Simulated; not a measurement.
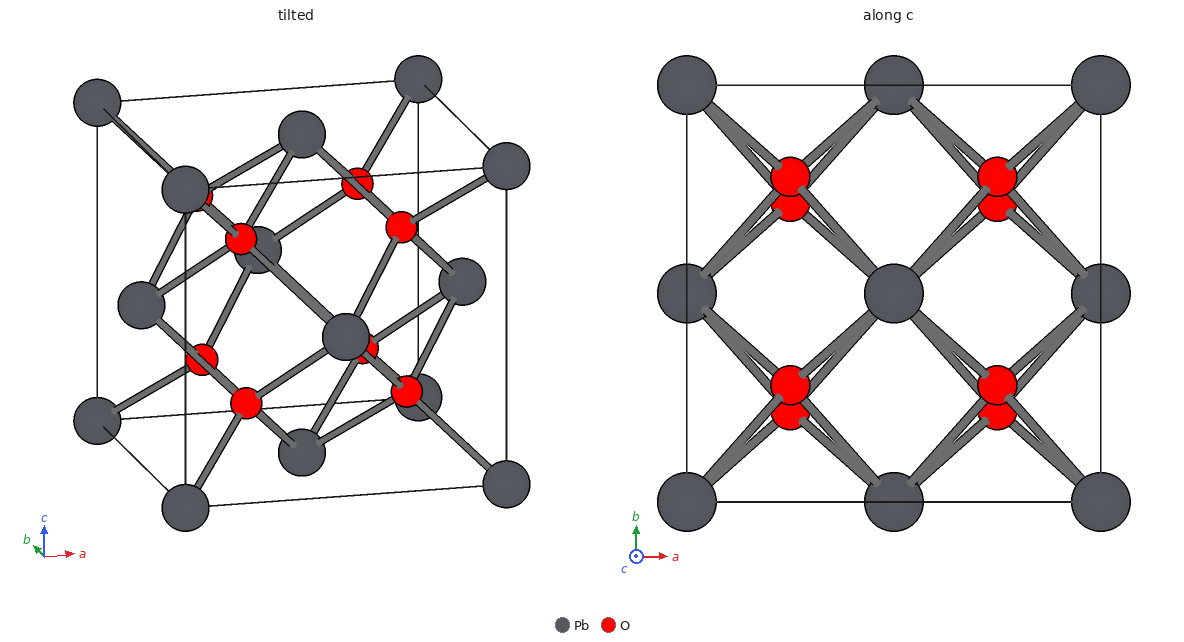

The structure above is drawn in ball-and-stick style and viewed slightly off an axis and along the c axis. Thin lines show the conventional unit cell, with boundary atoms drawn in all their periodic places. Cell: a = 5.42 Å, b = 5.46 Å, c = 5.38 Å, α = 90.00°, β = 90.00°, γ = 90.00°.

The initial geometry was a structure type filled with these elements by a generator (whether the compound takes this form wasn't checked). Earlier steps of the study may have refined or changed the cell and positions. It was run through an electronic-structure code as a DFT input.

### Describe the crystal.

The solid is PbO2. The symmetry is that of Cmce (No. 64), on a base-centred orthorhombic lattice. The cell has 12 atoms, namely 4 Pb, 8 O. Around each Pb lie eight O in a distorted cubic arrangement at about 2.3 to 2.4 Å. O sits among four Pb in a distorted tetrahedral arrangement at about 2.3 to 2.4 Å. The bonds build a three-dimensional framework.

Results below were computed with DFT PBE, scalar-relativistic, plane waves, PAW; the settings were wavefunction cutoff 420 eV, k-points about 0.16 Å⁻¹ apart, Gaussian smearing of 0.1 eV, no spin polarisation.

### What is the electronic character?

No gap: in this calculation bands cross the Fermi level.

### What does a Bader analysis give?

Pb +1.99 e; O -1.00 e.

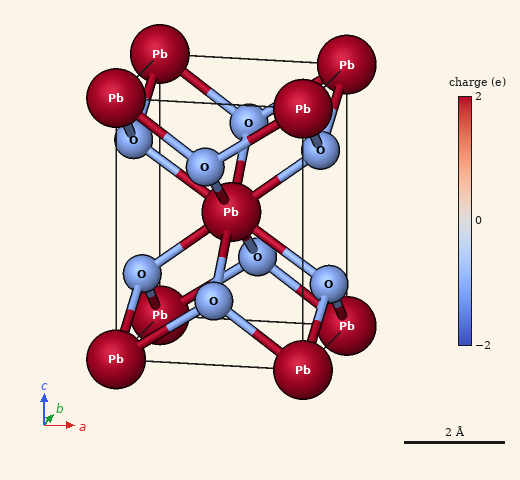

The atoms coloured by those charges. The run's cell of 6 atoms is drawn, so axes and origin can differ from the first picture.

### Can this geometry be taken as optimised?

Yes. All forces vanish to within 0.01 eV/Å. The pressure is 0.0 GPa, close to zero.

Timing: the PBE single point behind this (6 atoms in its input) took 1.9 min on one thread of Arm Neoverse V1, with a peak memory of 0.74 GiB. The command was `dft run input.yaml --threads 1 --pin off --max-ram 2560MiB --backend cpu --events-out ev --progress --plain --runs-dir out`. The host was shared, so the time is rough. The program was a development build.
